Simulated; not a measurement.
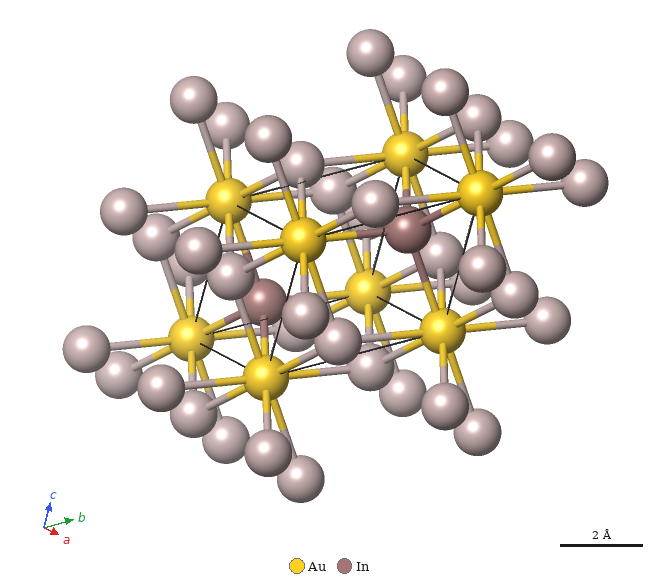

The figure gives a ball-and-stick picture of the atoms, viewed slightly off an axis. The box is the simulation cell; atoms on or close to its faces, edges and corners are drawn wherever they repeat. Outside the box, the atoms bonded to those within are drawn, in fainter colours.

```xyz
3
Lattice="0.0000 3.2477 3.2477 3.2477 0.0000 3.2477 3.2477 3.2477 0.0000" Properties=species:S:1:pos:R:3 pbc="T T T"
Au    0.0000    0.0000    0.0000
In    1.6239    1.6239    1.6239
In    4.8716    4.8716    4.8716
```

Method: DFT, PAW plane waves, HSE06; a basis cut at 420 eV, k-grid 3×3×3, Fermi-Dirac smearing of 0.012 eV, no spin polarisation.

**List the Bader charges.**

In +0.55 e; Au -1.10 e.

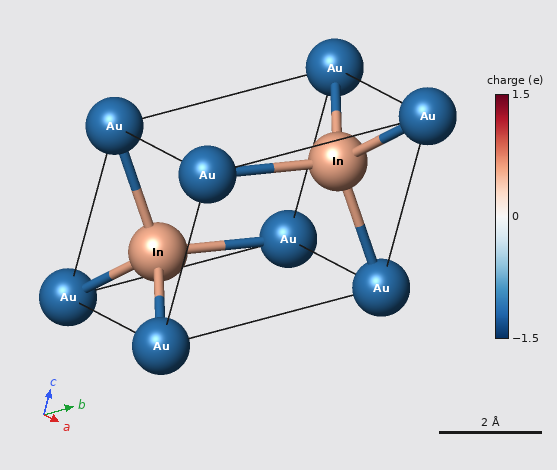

The atoms coloured by those charges.

About the cell: it is a generated cell, made by putting these elements into a known structure type (the compound may or may not exist in this form), and it is unrelaxed. A calculation with the program used it as input.

The run behind this (3 atoms in its input) needed 25 s of wall time on 2 threads (processor not recorded). The program was a development build.
